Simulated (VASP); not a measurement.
```cif
data_structure
_symmetry_space_group_name_H-M 'P 1'
_symmetry_Int_Tables_number 1
_cell_length_a 3.6454
_cell_length_b 3.6454
_cell_length_c 5.8449
_cell_angle_alpha 90.000
_cell_angle_beta 90.000
_cell_angle_gamma 120.000
_cell_volume 67.27
loop_
_atom_site_label
_atom_site_type_symbol
_atom_site_fract_x
_atom_site_fract_y
_atom_site_fract_z
_atom_site_occupancy
Mg1 Mg 0.00000 0.00000 0.00000 1
Mg2 Mg 0.00000 0.00000 0.50000 1
S1 S 0.33333 0.66667 0.25000 1
S2 S 0.66667 0.33333 0.75000 1
```

Space group P6₃/mmc; a generated structure, not necessarily the stable one; changed on purpose from its base cell (uniaxial z strain -4.9%); computed pressure about 4 GPa in this cell.

Theory: Kohn-Sham DFT of a periodic cell, HSE06, VASP PAW PBE potentials, recommended (VASP 6.6.1).

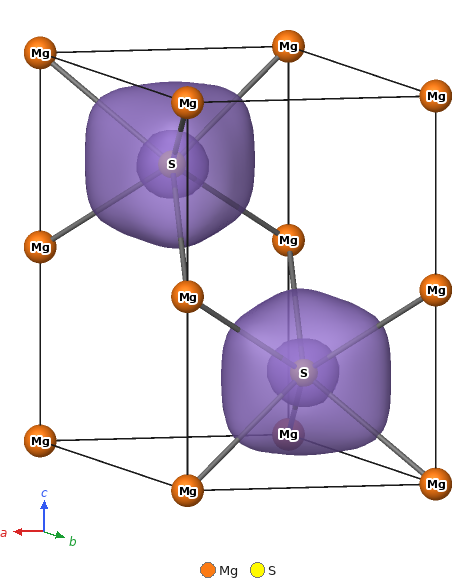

MgS. Isosurface of the ELF at 0.75 (purple), seen at an oblique angle. Only the valence region is drawn (cores and ρ < 0.01 e/Å³ removed). Sticks mark near contacts.

Q: Identify the bonds, lone pairs and shells in this picture.

A: At this value the surface marks out two regions wrapped around S (the valence shell of each), counted in one cell of 4 atoms. Regions shared between cells count once.

Values along some short contacts:
Mg–S (2.56 Å): the ELF peaks at about 0.90 in the valence shell of S, 0.9 Å from its nucleus, and falls to about 0.30 next to Mg; a closed-shell, largely ionic contact.

Q: Does the calculation make it a metal, or give it a gap?

A: It is gapped, with a Kohn–Sham gap of 4.5 eV on the k-point mesh (the band edges may lie off the mesh, which would make the gap smaller).

Timing: the HSE06 single point behind this (4 atoms in its input) needed 32 min (wall time) on one MPI rank of Intel Xeon 6975P-C (Granite Rapids). Launch command: `mpirun -np 1 vasp_std > vasp.out`. The host was shared with other jobs, which can slow a run.
